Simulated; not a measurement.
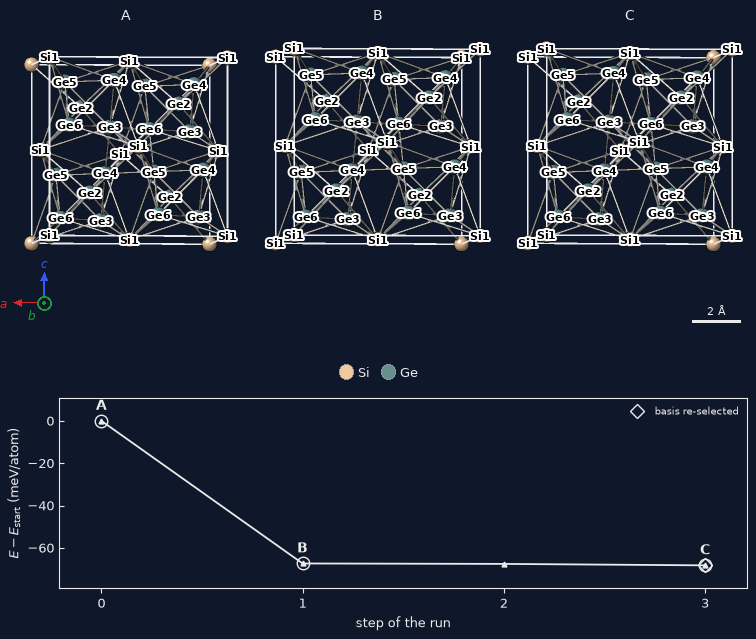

Frames of a relaxation of solid SiGe₅ (a generated structure, set up in F-43m) (coarse preliminary run), marked on the history of the run. Style: ball-and-stick. Shown: the conventional cell (4 times the calculation's cell), from a free direction. Lengths and directions refer to the drawn axes.

Level of theory: DFT PBE, scalar-relativistic, plane waves, PAW.

Input
```yaml
crystal:
  lattice:
    - [0.0, 3.74271766, 3.74271766]
    - [3.74271766, 0.0, 3.74271766]
    - [3.74271766, 3.74271766, 0.0]
  atoms:
    - { symbol: Si, position: [0.0, 0.0, 0.0] }
    - { symbol: Ge, position: [0.75, 0.75, 0.75] }
    - { symbol: Ge, position: [0.37597366, 0.37597366, 0.87207901] }
    - { symbol: Ge, position: [0.37597366, 0.87207901, 0.37597366] }
    - { symbol: Ge, position: [0.37597366, 0.37597366, 0.37597366] }
    - { symbol: Ge, position: [0.87207901, 0.37597366, 0.37597366] }
basis:
  ecutwfc: 420
kpoints:
  mp_grid: { grid: [4, 4, 4] }
hamiltonian:
  xc: pbe
scf:
  occupations: { method: gaussian, width: 0.1 }
  lower_state_search: "off"
output:
  forces: true
  stress: true
  eigenvalues: true
relax:
  adjacent_minimum: "off"
  f_tol: 0.04
  max_steps: 70
  cell: { stress_tol: 0.4 }
```

Run as
```bash
dft run input.yaml --threads 1 --pin off --max-ram 2560MiB --backend cpu --events-out ev --progress --plain --runs-dir out
```

Q: What happens along the run?

A: Over 2 accepted moves (3 points after the start) the energy falls by 68.3 meV per atom. Largest force component: 0.22 eV/Å at the start, 0.016 eV/Å at the end. Pressure: 10.07 GPa at the start and 0.03 GPa at the end. The SCF was repeated once at an unchanged geometry on a basis and grid sized afresh for the cell, which shifted the energy by 0.7 meV per atom at most. The largest moves relative to the cell, 0.014 Å, are those of Ge3, Ge4, Ge5 and Ge6. Ge5 goes along [−1 1 −1]. Si stays in place. Cell: a = b = c 7.485 → 7.811 Å (+4.3 %). Volume +13.6 %. Among the contacts that change: Si1–Ge2 3.241 → 3.382 Å, Ge3–Ge4 2.626 → 2.763 Å, Si1–Ge3 3.106 → 3.238 Å, Ge3–Ge4 (another image) 2.667 → 2.760 Å. The space group stays F-43m (No. 216). Energy changes below include the shifts from bases selected anew. From step 0 to 1: volume +13.9 %, energy −67.4 meV per atom. From step 1 to 3: volume −0.3 %, energy −0.9 meV per atom.

Timing: the PBE cell relaxation behind this (6 atoms in its input) needed 16 s on one thread of Arm Neoverse V1, with a peak memory of 0.35 GiB. The host was shared, and the program was a development build.
